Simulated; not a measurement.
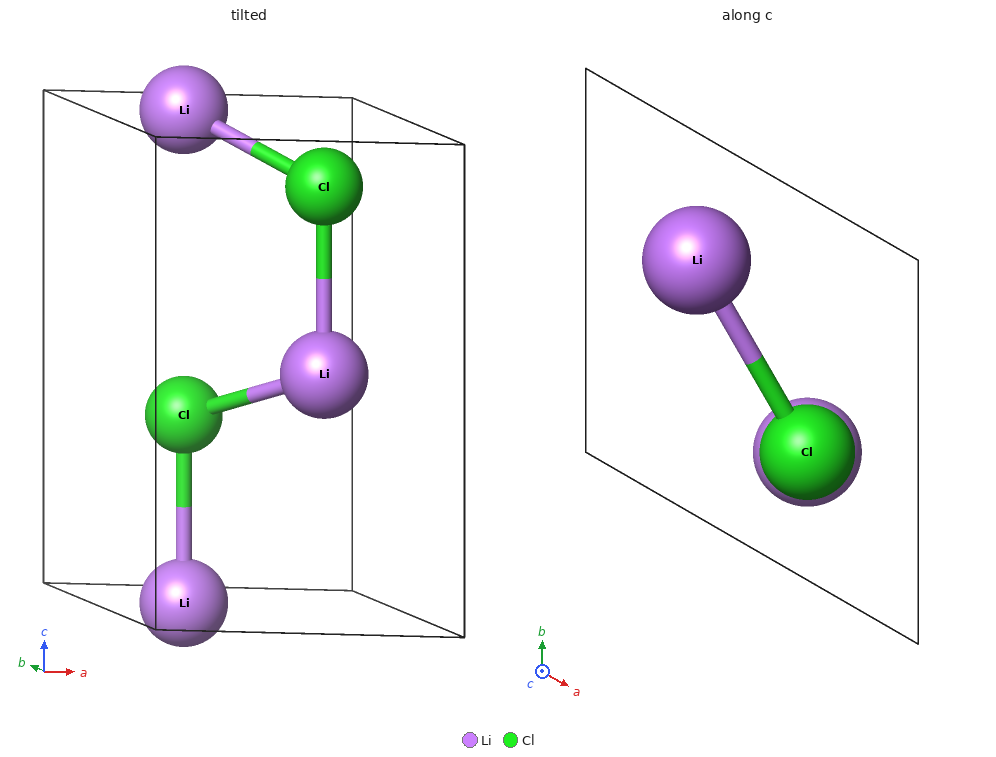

A ball-and-stick rendering, viewed slightly off an axis and along the c axis. The parallelepiped is the conventional unit cell.

LiCl, wurtzite, space group P6_3mc (No. 186), a = 3.894 Å, b = 3.894 Å, c = 6.224 Å, α = 90.00°, β = 90.00°, γ = 120.00°. Provenance: a structure type filled with these elements by a generator (whether the compound takes this form wasn't checked). Earlier steps of the study, as a rule a relaxation of our own, may have changed the cell and positions, so they can lie some per cent off the listed ones. An electronic-structure calculation with the program was run on it.

This one geometry was computed with an electronic-structure code (DFT, plane waves, PAW) at six levels of theory: PBE, PBE0, dielectric-dependent PBE0 (fraction 1/eps_inf of PBE), r2SCAN0, LDA and LC-wPBE. It was relaxed beforehand with r2SCAN.

> Which level gives the highest pressure at this volume, and what does that say about its equilibrium volume?

Highest: PBE (0.7 GPa), which points to the largest equilibrium volume. Lowest, with the smallest volume: LDA (-2.0 GPa). Levels within 0.5 GPa of each other can't be told apart.

> How does the band gap change with the level of theory?

LDA: a gap of 5.60 eV, direct; PBE: a gap of 6.02 eV, direct; PBE0: a gap of 8.08 eV, direct; r2SCAN0: a gap of 8.43 eV, direct; dielectric-dependent PBE0 (fraction 1/eps_inf of PBE): a gap of 9.37 eV, direct; LC-wPBE: a gap of 12.69 eV, direct.

> Collect the results in a table.

| level | cutoff (eV) | k-mesh of the run's cell | gap (eV) | pressure (GPa) |
| --- | --- | --- | --- | --- |
| PBE | 420 | 12×12×4 | 6.02 | 0.7 |
| PBE0 | 420 | 6×6×4 | 8.08 | 0.2 |
| dielectric-dependent PBE0 (fraction 1/eps_inf of PBE) | 420 | 6×6×4 | 9.37 | -0.2 |
| r2SCAN0 | 500 | 6×6×4 | 8.43 | -0.2 |
| LDA | 420 | 12×12×4 | 5.60 | -2.0 |
| LC-wPBE | 420 | 6×6×4 | 12.69 | -0.1 |

Gaps are taken on the k-mesh, the band path or extra points of each run.

Time and hardware: 6 timed runs behind this (inputs of 4 atoms) needed 4 s to 2 min of wall time each (median 82 s), on 2 threads of Intel Xeon Platinum 8259CL (Skylake/Cascade Lake). Among them: LDA single point, 4 s; PBE band structure, 4.8 s; LC-wPBE single point, 64 s; PBE0 single point, 99 s; r2SCAN0 single point, 2 min. Launch command: `dft run input.yaml --threads 2 --pin off --max-ram 2211MiB --backend cpu --events-out ev --progress --plain --runs-dir out`. Each time covers all that its run computed. The hosts were shared, and the program was a development build.
